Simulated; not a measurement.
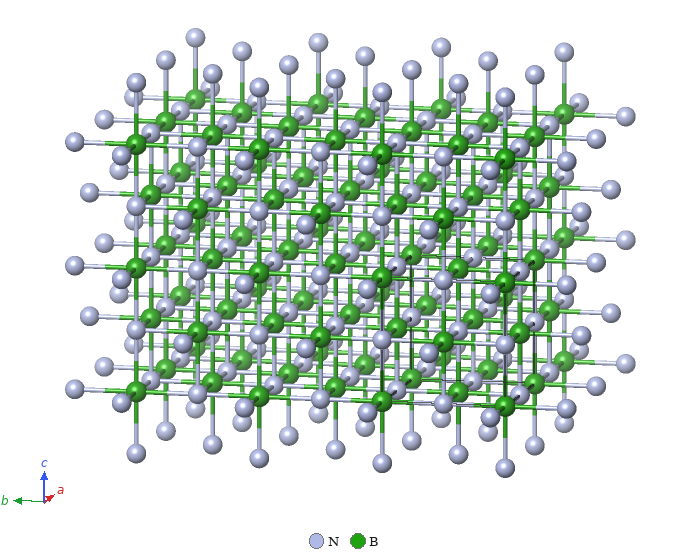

Ball-and-stick drawing of the structure, looking from a general direction. Shown are 2×3×2 repeats of the drawn cell (a repeat of the simulation cell), one of them outlined in solid lines. Some atoms of the next cells are drawn as well.

BN, a = 3.49 Å, b = 3.49 Å, c = 3.49 Å, α = 90.00°, β = 90.00°, γ = 91.43°.

Electronic-structure method: DFT, HSE06, plane waves, PAW. Parameters: plane waves up to 420 eV, k-points about 0.39 Å⁻¹ apart, no spin polarisation.

### Classify it as metallic or gapped, with the value.

A semiconductor at this level, with a gap of 1.93 eV, indirect; the smallest direct gap is 7.02 eV.

### Under what pressure is the structure?

The computed pressure is -8.2 GPa (stretched: it would shrink). The stress isn't hydrostatic: its largest component is 16.4 GPa in size.

Origin of the cell: a structure type filled with these elements by a generator (whether the compound takes this form wasn't checked). The cell was then strained or its atoms displaced on purpose. It was run through an electronic-structure code as a DFT input.

At this level of theory the cell isn't at rest (stretched, at -8 GPa), so its distances can differ from those at equilibrium, the more so the softer the solid.

The HSE06 single point behind this (2 atoms in its input) took 22 s (wall time) on 4 threads of Arm Neoverse N1, with a peak memory of 0.67 GiB. Command: `dft run input.yaml --threads 4 --pin off --max-ram 4608MiB --backend cpu --events-out ev --progress --plain --runs-dir out`. The host was shared, so the time is rough. The program was a development build.
